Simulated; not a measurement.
**Density-of-states calculation, with input and output: TiAl**

TiAl (16 atoms in the cell), computed with DFT r2SCAN, scalar-relativistic, plane waves, PAW, no spin polarisation.

The structure was built on a prototype by a generator; it need not be a known phase. It belongs to a series of runs on one base structure; here: elements placed on the hcp lattice at random, relaxed. Figures and captions count atoms from 1; the log counts them from 0 in places.

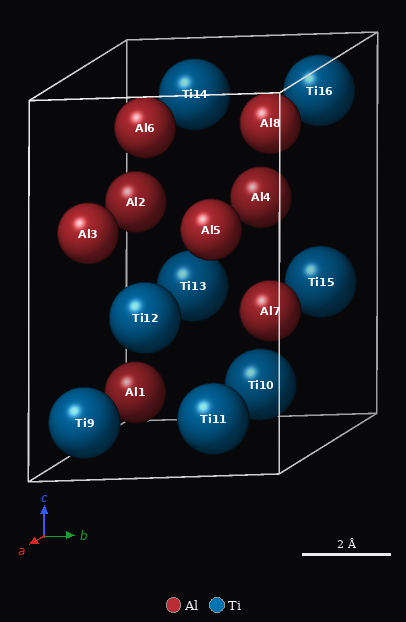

The structure (spheres-only view of the cell of the calculation, seen slightly off an axis; atoms are numbered from 1 in the order of the input). An atom can appear more than once, as a periodic image.

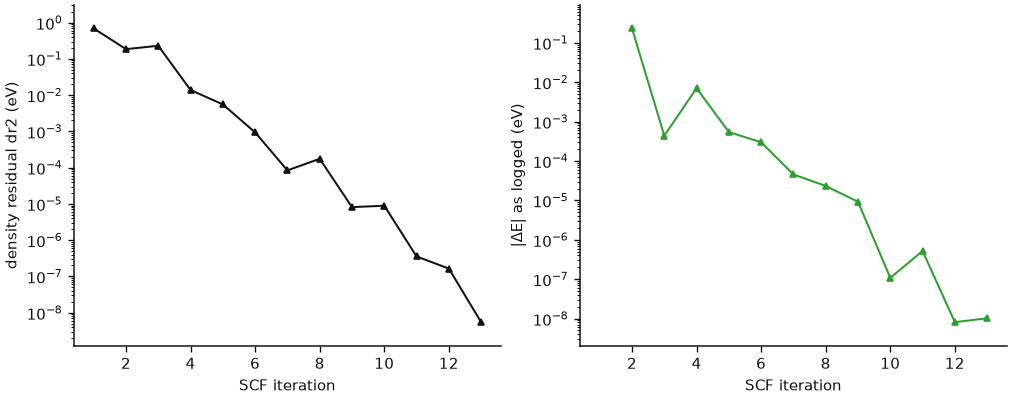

Convergence of the self-consistent field: density residual dr2 and size of the energy change against the SCF iteration. The residual comes down, with one marked jump up, by a factor of about 2, at step 8.

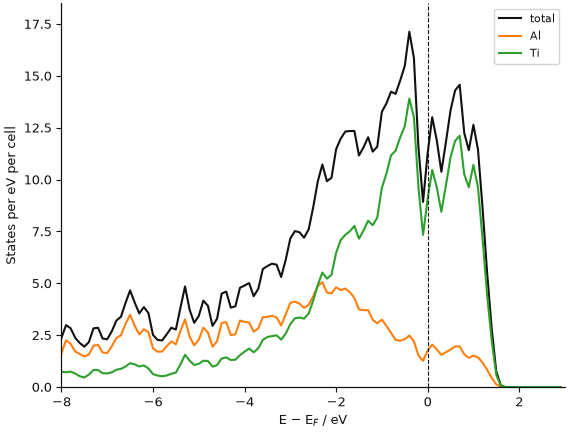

Density of states (projected on Löwdin-orthogonalised atomic shells), with energies from the Fermi level. There are states at the Fermi level: a metal at this level of theory.

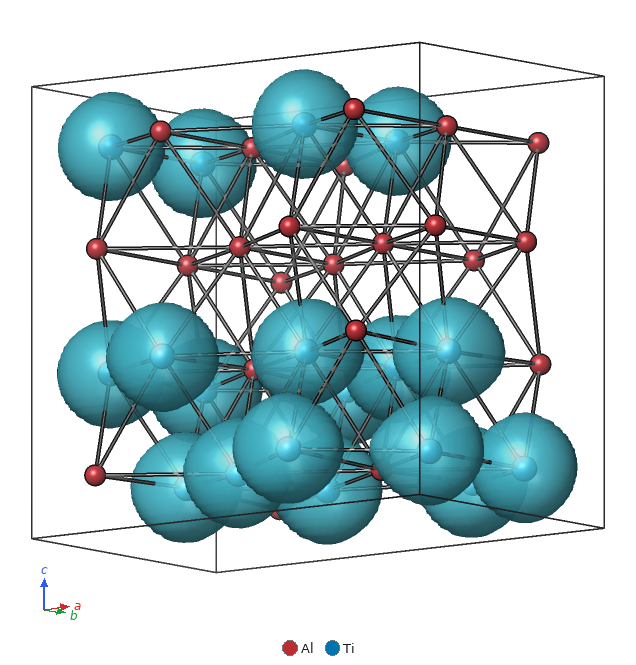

Isosurface of the valence electron density at 0.3 e/Å³ (cyan), seen at an oblique angle. Sticks mark near contacts. The outline is the cell set on symmetry axes. At this value the density breaks into separate islands; it holds about 65 % of the electrons treated as valence (semicore included). It is pinched off along the Al–Al (2.73 Å), Ti–Ti (2.75 Å), Ti–Al (2.78 Å) and Al–Al (2.78 Å) contacts. On the grid the lowest density along these lines, outside the cores, is 0.24 e/Å³ (Al–Al, 2.73 Å), 0.21 e/Å³ (Ti–Ti, 2.75 Å), 0.22 e/Å³ (Ti–Al, 2.78 Å) and 0.21 e/Å³ (Al–Al, 2.78 Å). In a PAW calculation such maps are meaningful between the atoms, not at the nuclei.

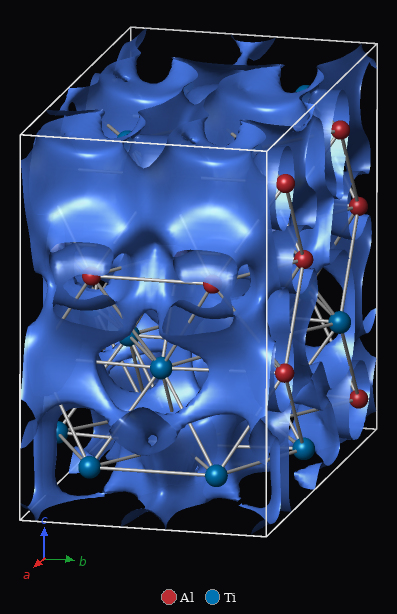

Isosurface of the ELF at 0.55 (blue), seen slightly off an axis. Core shells and regions of very low density are left out. Sticks mark near contacts. The outline is the cell set on symmetry axes. Values along the shortest contacts: Ti–Ti (2.75 Å): the ELF is about 0.20 at the midpoint; no shared electron pair.

These pictures come from the run below.

The input
```yaml
crystal:
  lattice:
    - [2.835079, -4.980762, -0.013106]
    - [2.900014, 5.018299, 0.000331]
    - [-0.020493, 0.012442, 9.056378]
  atoms:
    - { symbol: Al, position: [0.3269905924, 0.1635457732, 0.1242273476] }
    - { symbol: Al, position: [0.3355098947, 0.1679094058, 0.6248974802] }
    - { symbol: Al, position: [0.8393628969, 0.1737514959, 0.6223119417] }
    - { symbol: Al, position: [0.3285474513, 0.6643024166, 0.6256186861] }
    - { symbol: Al, position: [0.8395777746, 0.6649088944, 0.62231314] }
    - { symbol: Al, position: [0.6639857265, 0.3320844707, 0.8685731372] }
    - { symbol: Al, position: [0.6707724432, 0.8353592759, 0.378730536] }
    - { symbol: Al, position: [0.6607180114, 0.8303743664, 0.8691728641] }
    - { symbol: Ti, position: [0.8188435853, 0.1519158299, 0.1225937036] }
    - { symbol: Ti, position: [0.3229844833, 0.6615498229, 0.1336537905] }
    - { symbol: Ti, position: [0.8191748931, 0.6664821792, 0.1226285148] }
    - { symbol: Ti, position: [0.6721915729, 0.3361532537, 0.3707013844] }
    - { symbol: Ti, position: [0.1732482099, 0.3315118708, 0.375515726] }
    - { symbol: Ti, position: [0.1688305131, 0.3358631098, 0.8768627654] }
    - { symbol: Ti, position: [0.1736383646, 0.8425504535, 0.3755654872] }
    - { symbol: Ti, position: [0.1689490916, 0.8336639649, 0.8768558754] }
basis:
  ecutwfc: 500
kpoints:
  mp_grid: { grid: [7, 7, 4] }
hamiltonian:
  xc: r2scan
scf:
  occupations: { method: gaussian, width: 0.1 }
  n_extra_bands: 8
output:
  forces: true
  stress: true
  eigenvalues: true
  populations: true
  dos:
    method: { smearing: { sigma: 0.1, scheme: gaussian } }
    projected: true
    de: 0.02
  write_density: true
  write_potential: true
  elf: true
  volumetric_format: npy
```

Command:
```bash
dft run input.yaml --threads 4 --pin off --max-ram 9216MiB --backend cpu --events-out ev --progress --plain --runs-dir out
```

The program's output
```
scf.n_extra_bands = 8 over 60 filled bands (N_el = 120.0): the run solves 68 bands
Engine: dft, x86_64-unknown-linux-gnu
Pseudopotentials: kind: paw
Pseudopotential: Al, paw, valence charge 3, recommended cutoff 500 eV (meta_gga), Al.paw
Pseudopotential: Ti, paw, valence charge 12, recommended cutoff 500 eV (meta_gga), Ti.paw
Functional definition: r2SCAN
  parameter k0 = 0.174
  parameter k1 = 0.065
  parameter a1 = 4.9479
  exchange = r2scan_x(k0 = k0, k1 = k1, a1 = a1)
  correlation = r2scan_c
Crystal: 16 atoms, lattice volume = 259.659 Å³
Basis set: ecut = 500 eV, 6635 PW (Γ), exchange–correlation on 180×180×288 points (64 copies of the dense FFT grid, shifted against one another)
Bands: 68, of which v1, the nominal top of the filled ones, is band 60 counted from 1 (59 counted from 0)
Symmetry: 1 space group operations
Space group: P1 (ITA 1), of the structure as read, at distance tolerance 6.4e-5 Å
k-points: 99 of 196 (time reversal used)
Non-local potential: Al, projectors of the file, l = 0: 2, l = 1: 2, l = 2: 1
Non-local potential: Ti, projectors of the file, l = 0: 3, l = 1: 2, l = 2: 3, l = 3: 1
PAW form: soft (Blöchl's): semilocal exchange-correlation on the pseudo side does not see the compensation charge
PAW frozen core: Al, regenerated for the run's functional (the file was generated under x = pbe(κ = 0.804, μ = 0.2195149727645171), c = pbe(β = 0.06672455060314922))
PAW frozen core: Ti, regenerated for the run's functional (the file was generated under x = pbe(κ = 0.804, μ = 0.2195149727645171), c = pbe(β = 0.06672455060314922))
PAW one-centre angular grid: Al, 302 points (default); XC on 160 Gauss nodes
PAW one-centre angular grid: Ti, 590 points (default); XC on 160 Gauss nodes
Initial density: superposition of atomic densities (neutral atoms: chi_scale 0, normalization atom), corrected by the library's trained network
Initial wavefunctions: pseudopotential atomic-orbital guess
Functional: x = r2scan, c = r2scan; τ floored in thin density (d = 2e-4 eV/Å³)
SCF iter   1: F=—  HF=-24363.088181 eV  |F-HF|=—  |Δ(HF+E_count)|=         —  Δρ=1.31e-2  dr2=6.90e-1  dr2_τ=1.24e-1  ethr=1.77e-3  ⟨swp⟩=6.9  Hψ=29477  notcnv=0
preconditioner: auto → Kerker (q_TF=auto, 2.399 Å⁻¹)  [metal: Δε(μ)=0.003 eV  Ē_g=3.718 eV  σ=0.100 eV  W_gap=0.01  n_scr=54 (ndim 8)  ℏωp=17.2 eV  f_vac=0.000  D(μ)=11.05/eV (n_scr^D=98)]
SCF iter   2: F=—  HF=-24363.318798 eV  |F-HF|=—  |Δ(HF+E_count)|=   2.31e-1  Δρ=6.53e-3  dr2=1.85e-1  dr2_τ=1.21e-2  ethr=5.75e-4  ⟨swp⟩=4.0  Hψ=15016  notcnv=0  defer=95
SCF iter   3: F=—  HF=-24363.319235 eV  |F-HF|=—  |Δ(HF+E_count)|=   4.37e-4  Δρ=4.94e-3  dr2=2.29e-1  dr2_τ=5.40e-3  ethr=1.54e-4  ⟨swp⟩=2.1  Hψ=8927  notcnv=0  defer=95
SCF iter   4: F=—  HF=-24363.312215 eV  |F-HF|=—  |Δ(HF+E_count)|=   7.02e-3  Δρ=2.02e-3  dr2=1.38e-2  dr2_τ=4.64e-4  ethr=1.54e-4  ⟨swp⟩=2.0  Hψ=7591  notcnv=0  defer=95
SCF iter   5: F=—  HF=-24363.312757 eV  |F-HF|=—  |Δ(HF+E_count)|=   5.42e-4  Δρ=9.76e-4  dr2=5.53e-3  dr2_τ=1.81e-4  ethr=1.15e-5  ⟨swp⟩=2.0  Hψ=9009  notcnv=0  defer=95
SCF iter   6: F=—  HF=-24363.312458 eV  |F-HF|=—  |Δ(HF+E_count)|=   2.99e-4  Δρ=4.43e-4  dr2=9.35e-4  dr2_τ=3.82e-5  ethr=4.61e-6  ⟨swp⟩=2.0  Hψ=8207  notcnv=0  defer=95
SCF iter   7: F=—  HF=-24363.312412 eV  |F-HF|=—  |Δ(HF+E_count)|=   4.55e-5  Δρ=1.39e-4  dr2=8.37e-5  dr2_τ=2.83e-6  ethr=7.79e-7  ⟨swp⟩=2.0  Hψ=7455  notcnv=0  defer=95
SCF iter   8: F=—  HF=-24363.312389 eV  |F-HF|=—  |Δ(HF+E_count)|=   2.32e-5  Δρ=1.66e-4  dr2=1.75e-4  dr2_τ=5.53e-6  ethr=6.98e-8  ⟨swp⟩=2.0  Hψ=8999  notcnv=0  defer=95
SCF iter   9: F=—  HF=-24363.312380 eV  |F-HF|=—  |Δ(HF+E_count)|=   9.22e-6  Δρ=3.61e-5  dr2=8.12e-6  dr2_τ=8.17e-8  ethr=6.98e-8  ⟨swp⟩=2.0  Hψ=7908  notcnv=0  defer=95
SCF iter  10: F=—  HF=-24363.312380 eV  |F-HF|=—  |Δ(HF+E_count)|=   1.08e-7  Δρ=3.95e-5  dr2=8.89e-6  dr2_τ=2.82e-7  ethr=6.76e-9  ⟨swp⟩=2.0  Hψ=8384  notcnv=0  defer=95
SCF iter  11: F=—  HF=-24363.312380 eV  |F-HF|=—  |Δ(HF+E_count)|=   5.19e-7  Δρ=6.47e-6  dr2=3.55e-7  dr2_τ=1.02e-8  ethr=6.76e-9  ⟨swp⟩=2.0  Hψ=7773  notcnv=0  defer=95
SCF iter  12: F=—  HF=-24363.312380 eV  |F-HF|=—  |Δ(HF+E_count)|=   8.11e-9  Δρ=5.15e-6  dr2=1.64e-7  dr2_τ=5.05e-9  ethr=8.33e-11  ⟨swp⟩=15.6  Hψ=41305  notcnv=0
SCF iter  13: F=-24363.312380 eV  HF=-24363.312380 eV  |F-HF|=3.10e-9  |Δ(HF+E_count)|=   1.02e-8  Δρ=1.31e-6  dr2=5.46e-9  dr2_τ=3.65e-10  ethr=8.33e-11  ⟨swp⟩=8.1  Hψ=36097  notcnv=0
SCF 1 converged in 13 iterations: F = -24363.312380 eV  dr2 = 5.46e-9
  greatest PAW one-centre occupation: 1.001 electrons in one spin orbital (limit 2), on the Ti atom at site 15 (counted from 0), in its partial waves of l = 1
SCF converged after 13 iterations
Free energy (F): -24363.312380 eV
Harris-Foulkes:  -24363.312380 eV  (|F-HF|=3.10e-9)
Internal energy: -24363.254228 eV  (E = F + TS)
E sigma→0 (E₀):  -24363.283304 eV
Entropy (-TS):   -0.058152 eV (-3.634 meV/atom)
Fermi energy:    11.065427 eV
--- Per-component energies (eV) ---
  E_band       = -1422.837869
  E_kinetic    = 2374.525149
  E_local      = -10283.475878  (includes V_loc(G=0)·N_el)
  E_nonlocal   = 140.191561
  E_hartree    = 4526.562004
  E_xc         = -1041.269471
  E_vxc        = -1316.964494  (∫ρ·V_xc dr)
  E_paw        = -12242.324637  (= ΣΔE_a)
  E_vpaw       = -1472.955631  (= ΣTr[D̂ρ^β])
  E_aug_tail   = 0.000717  (compensation charges beyond the density's cutoff)
  E_vtau       = 82.716495  (kinetic-family band-sum trace: ∫τ·v_τ [+ j·A + Jᵃ·Aᵃ] dr)
  E_ewald      = -7834.955152
  E_core_change = -2.508522  (= ΣΔE_core)
  E_smearing   = -0.058152  (= −TS)
  E_closure    = 0.000000  (closes the sum)
  Σ components = -24363.312380   (vs F -24363.312380, Δ=0.00e0)
--- Forces (eV/Å), atoms counted from 1 ---
  atom   1  Al     0.00524715    -0.00263469    -0.00373369
  atom   2  Al    -0.00992704     0.00571486    -0.00621599
  atom   3  Al     0.00581880    -0.00546369    -0.00367654
  atom   4  Al    -0.03597874     0.01969062     0.00368847
  atom   5  Al     0.00878881     0.00213565    -0.00343917
  atom   6  Al     0.00511029    -0.00310739     0.02459796
  atom   7  Al     0.01426371    -0.00807011    -0.02729381
  atom   8  Al     0.00113180    -0.00139644     0.03733128
  atom   9  Ti    -0.00753872     0.00698811     0.00784152
  atom  10  Ti     0.03357649    -0.02120954     0.01727174
  atom  11  Ti    -0.00727367     0.00683004     0.00734298
  atom  12  Ti    -0.00125576    -0.00089798    -0.05976410
  atom  13  Ti    -0.02791960    -0.03228827    -0.03722214
  atom  14  Ti    -0.00777274    -0.02331305     0.04197964
  atom  15  Ti     0.00953344     0.03994683    -0.03916753
  atom  16  Ti     0.01416070     0.01710594     0.04049540
  max |Σ_I F_I| component: 3.60e-5 eV/Å
--- Stress (GPa, compression-positive) ---
       -0.149262      -0.074892      -0.026171
       -0.074892      -0.211297       0.011488
       -0.026171       0.011487       0.381642
  P = ⅓ Tr σ = 0.0070 GPa (0.070 kbar)
--- Band table (eV; the first three rows and the last of 99) ---
  k-point 0: bands = ["-47.9824", "-47.9445", "-47.9290", "-47.8902", "-47.8656", "-47.8001", "-47.7973", "-47.7465", "-23.4069", "-23.3994", "-23.3499", "-23.3415", "-23.3178", "-23.3153", "-23.2774", "-23.2747", "-23.2157", "-23.2144", "-23.1779", "-23.1506", "-23.1001", "-23.0626", "-23.0250", "-22.9824", "-22.9820", "-22.9069", "-22.8805", "-22.8776", "-22.8169", "-22.7742", "-22.7439", "-22.7339", "0.7880", "3.3309", "3.7980", "5.5592", "6.2290", "6.5870", "6.9675", "6.9845", "7.1471", "7.3175", "7.5190", "8.2100", "8.4099", "8.7312", "8.8389", "8.8851", "9.0821", "9.3072", "9.3450", "9.4834", "9.5221", "9.7452", "9.7562", "9.9379", "10.0247", "10.1355", "10.3220", "10.7203", "11.0437", "11.1214", "11.6103", "11.6644", "11.8509", "12.0469", "12.2509", "12.4691"]
  k-point 1: bands = ["-47.9824", "-47.9445", "-47.9290", "-47.8902", "-47.8656", "-47.8001", "-47.7973", "-47.7465", "-23.4073", "-23.3993", "-23.3499", "-23.3413", "-23.3179", "-23.3153", "-23.2775", "-23.2746", "-23.2156", "-23.2143", "-23.1785", "-23.1501", "-23.1000", "-23.0624", "-23.0250", "-22.9824", "-22.9820", "-22.9069", "-22.8808", "-22.8776", "-22.8169", "-22.7743", "-22.7439", "-22.7339", "0.8264", "2.8840", "4.4358", "5.5325", "6.1315", "6.5934", "6.9306", "6.9813", "7.1738", "7.1937", "7.6970", "7.8869", "8.3176", "8.5385", "8.7946", "9.1198", "9.1502", "9.2220", "9.3224", "9.4452", "9.5691", "9.7646", "9.8741", "9.9873", "10.1065", "10.1681", "10.3778", "10.7177", "11.0497", "11.1095", "11.6437", "11.6955", "11.8789", "12.0540", "12.2540", "12.4162"]
  k-point 2: bands = ["-47.9824", "-47.9445", "-47.9290", "-47.8902", "-47.8656", "-47.8001", "-47.7973", "-47.7465", "-23.4077", "-23.3992", "-23.3499", "-23.3411", "-23.3179", "-23.3152", "-23.2776", "-23.2745", "-23.2154", "-23.2142", "-23.1791", "-23.1497", "-23.0998", "-23.0622", "-23.0250", "-22.9825", "-22.9819", "-22.9069", "-22.8810", "-22.8776", "-22.8169", "-22.7743", "-22.7439", "-22.7339", "0.8688", "2.6406", "5.1093", "5.3148", "5.9758", "6.5998", "6.8668", "6.9830", "7.1375", "7.2037", "7.5610", "7.9974", "8.2382", "8.4241", "8.7586", "8.9290", "9.0617", "9.2360", "9.3994", "9.5404", "9.6438", "9.8690", "9.9318", "10.0357", "10.1435", "10.2196", "10.3768", "10.7185", "11.0636", "11.1023", "11.6888", "11.7562", "11.9642", "12.0609", "12.2629", "12.2946"]
  k-point 98: bands = ["-47.9751", "-47.9393", "-47.9317", "-47.8929", "-47.8554", "-47.8117", "-47.7988", "-47.7511", "-23.3830", "-23.3455", "-23.3258", "-23.3121", "-23.2979", "-23.2659", "-23.2583", "-23.2196", "-23.2063", "-23.1815", "-23.1503", "-23.1299", "-23.1093", "-23.0761", "-23.0213", "-22.9955", "-22.9768", "-22.9456", "-22.9219", "-22.9033", "-22.8835", "-22.8537", "-22.8252", "-22.7611", "1.6596", "3.4866", "3.7807", "4.3542", "5.0177", "5.7670", "6.5623", "6.6525", "7.0499", "7.6405", "7.9483", "8.2329", "8.4355", "8.7605", "8.9905", "9.0999", "9.2244", "9.4252", "9.7184", "9.8168", "10.0913", "10.2161", "10.4537", "10.5279", "10.5666", "10.7412", "10.8119", "10.9100", "11.1480", "11.3695", "11.4892", "11.6564", "11.7418", "11.9625", "12.1350", "12.3035"]
--- Löwdin populations: 16 sites ---
  site symbol       q [e]
     0     Al      3.6946
     1     Al      3.3294
     2     Al      3.0791
     3     Al      3.1886
     4     Al      3.0795
     5     Al      3.2944
     6     Al      3.4962
     7     Al      3.3981
     8     Ti     11.5679
     9     Ti     11.6142
    10     Ti     11.5687
    11     Ti     11.5535
    12     Ti     11.5445
    13     Ti     11.5023
    14     Ti     11.5440
    15     Ti     11.5023
  spilling = 0.008689 (of n_electrons = 120.000000)
```

File populations.tsv
```
# site	symbol	l	j	q
# orbitals = lowdin
# n_electrons = 120.000000
# spilling = 0.008689
0	Al	0_3S	-	1.008247
0	Al	1_3P	-	2.686312
1	Al	0_3S	-	0.928674
1	Al	1_3P	-	2.400712
2	Al	0_3S	-	0.886022
2	Al	1_3P	-	2.193081
3	Al	0_3S	-	0.891483
3	Al	1_3P	-	2.297101
4	Al	0_3S	-	0.886177
4	Al	1_3P	-	2.193298
5	Al	0_3S	-	0.896350
5	Al	1_3P	-	2.398005
6	Al	0_3S	-	0.952499
6	Al	1_3P	-	2.543686
7	Al	0_3S	-	0.937632
7	Al	1_3P	-	2.460513
8	Ti	0_3S	-	1.882937
8	Ti	0_4S	-	0.694453
8	Ti	1_3P	-	5.984701
8	Ti	2_3D	-	3.005768
9	Ti	0_3S	-	1.890735
9	Ti	0_4S	-	0.748675
9	Ti	1_3P	-	5.984438
9	Ti	2_3D	-	2.990327
10	Ti	0_3S	-	1.883064
10	Ti	0_4S	-	0.695032
10	Ti	1_3P	-	5.984678
10	Ti	2_3D	-	3.005966
11	Ti	0_3S	-	1.882162
11	Ti	0_4S	-	0.670018
11	Ti	1_3P	-	5.985909
11	Ti	2_3D	-	3.015454
12	Ti	0_3S	-	1.876975
12	Ti	0_4S	-	0.668337
12	Ti	1_3P	-	5.984676
12	Ti	2_3D	-	3.014537
13	Ti	0_3S	-	1.874787
13	Ti	0_4S	-	0.599591
13	Ti	1_3P	-	5.985780
13	Ti	2_3D	-	3.042169
14	Ti	0_3S	-	1.876859
14	Ti	0_4S	-	0.667932
14	Ti	1_3P	-	5.984688
14	Ti	2_3D	-	3.014510
15	Ti	0_3S	-	1.874773
15	Ti	0_4S	-	0.599539
15	Ti	1_3P	-	5.985783
15	Ti	2_3D	-	3.042236
```

Results in brief

```csv
quantity,value
outcome,converged
space group (tolerance 0.01 Å),Cm (8)
electrons treated,120
free energy,−24363.3124 eV
Fermi energy,11.065 eV
gap on the k-point mesh,none (metallic)
pressure,0.01 GPa
largest force (length of the vector),0.060 eV/Å
hardware,"4 threads of Intel Xeon @ 2.50GHz (Skylake/Cascade Lake), 32 GiB of memory available, shared host"
wall time,2.2 min (CPU time 8.7 min)
peak memory,2.2 GiB
```
